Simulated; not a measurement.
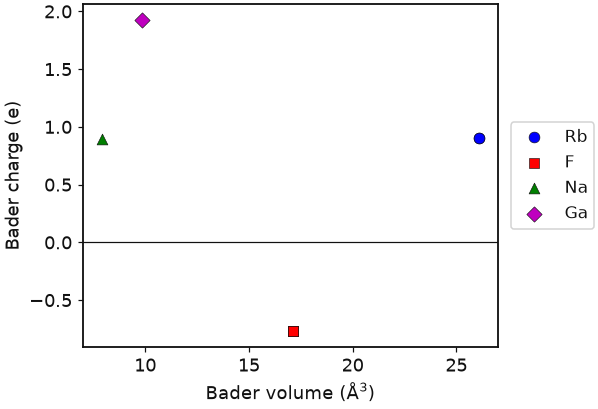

Bader charges of the atoms (positive: electrons lost), against the volumes of their basins. System: Rb2NaGaF6, space group Fm-3m (No. 225), 10 atoms in the cell. Computed with an electronic-structure code: DFT with PBE, PAW plane waves, no spin polarisation, 5×5×5 k mesh, 420 eV cutoff.

The Bader charges are Ga +1.93 e, Rb +0.90 e, Na +0.90 e and F −0.77 e. Summed over the cell, Ga gives up most (1.9 e) and F takes most (4.6 e). Rb has the largest basins, 26.1 Å³ on average, and Na the smallest, 7.9 Å³.

The structure was built from a prototype or by substitution, so it need not be a known phase. The atoms aren't at rest in this cell (largest force 2.1 eV/Å), so the relaxed material can differ. The cell is at −7 GPa in this functional.

Cost: the run behind this (10 atoms in its input) needed 47 s on one thread (processor not recorded). The program was a development build.
